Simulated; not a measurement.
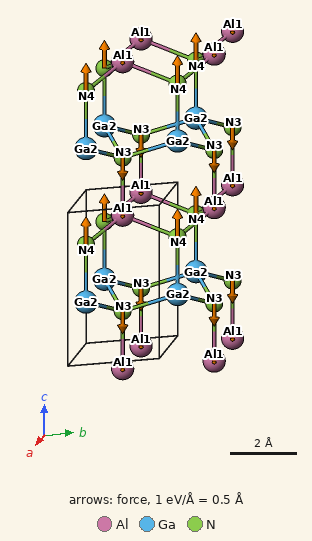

Starting geometry of a crystal of AlGaN2 (a generated structure, set up in P3m1) with the computed forces as orange arrows. The picture is a ball-and-stick view of the cell of the calculation, repeated 2 × 2 × 2 with one cell outlined, seen slightly off an axis.

Method: DFT, PBE, plane waves, PAW. Settings: plane-wave cutoff 420 eV; k-point mesh 12 × 12 × 6; occupations fermi dirac; smearing width 0.02 eV; no spin polarisation; cell and atoms relaxed; force threshold 0.005 eV/Å.

Question: Is this structure relaxed? If not, where do the atoms go?

Answer: It isn't relaxed: the largest force vector, on N4, is 1.80 eV/Å. The atoms end up moving mostly along the starting forces (cosine between the two patterns 0.99). Over 9 accepted moves (11 points after the start) the energy falls by 356 meV per atom. Largest force component: 1.8 eV/Å at the start, 0.00021 eV/Å at the end. The pressure goes from 61.23 to 0.00 GPa. At 2 points the geometry stayed and the basis and grid were re-selected for the new cell (energy shift of 17.8 meV per atom at most each time). The atom that moves furthest relative to the cell is N4 (0.051 Å along +c). Largest moves by element: N 0.051 Å, Al 0.014 Å, Ga 0.003 Å. The volume changes by +23.7 %, with a = b 2.948 → 3.172 Å (+7.6 %), c 4.814 → 5.143 Å (+6.8 %). Among the contacts that change: Ga2–N4 1.805 → 1.983 Å, Ga2–N3 1.805 → 1.951 Å, Al1–N4 1.805 → 1.921 Å, Al1–N3 1.805 → 1.909 Å. The space group stays P3m1 (No. 156).

Run time: the PBE relaxation behind this (4 atoms in its input) took 68 s (wall time) on 2 threads of Arm Neoverse N1. Command: `dft run input.yaml --threads 2 --pin off --max-ram 2211MiB --backend cpu --events-out ev --progress --plain --runs-dir out`. The host was shared, and the program was a development build.
